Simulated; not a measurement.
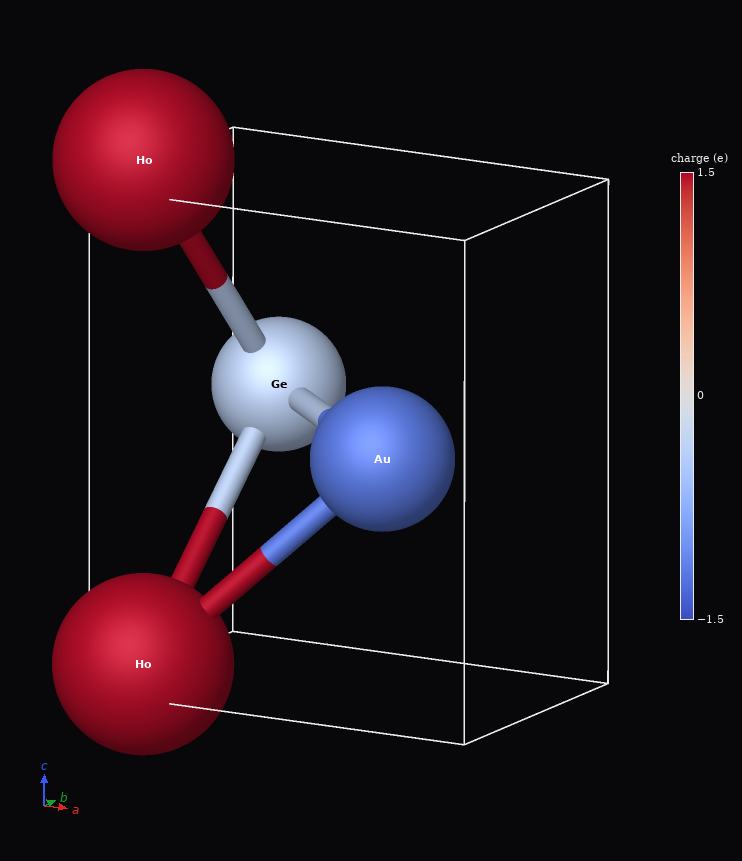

The crystal in a ball-and-stick representation, seen slightly off an axis. The frame is the simulation cell; atoms at its boundary are shown with their periodic copies. The atoms of this HoGeAu cell are coloured by their Bader charge.

Level of theory and settings: DFT, PAW plane waves, r2SCAN, plane waves up to 500 eV, k-grid 5×5×5, Gaussian smearing of 0.022 eV, no spin polarisation (a spin-restricted run, not always the ground state). The pressure of the cell is 15 GPa.

Give the charges by element.

Answer. Most positive: Ho; most negative: Au. Charges: about Ho +1.5 e; Ge -0.3 e; Au -1.2 e.

The picture shows a generated cell, made by substituting some atoms of a known structure, with the atoms shaken; the geometry isn't optimised. It went into a calculation with the program.

At this level of theory the cell isn't at rest (compressed, at 15 GPa and force components up to 2.6 eV/Å), so its distances can differ from those at equilibrium, the more so the softer the solid.

Run time: the run behind this (3 atoms in its input) took 9.3 min on one thread (processor not recorded). The program was a development build.
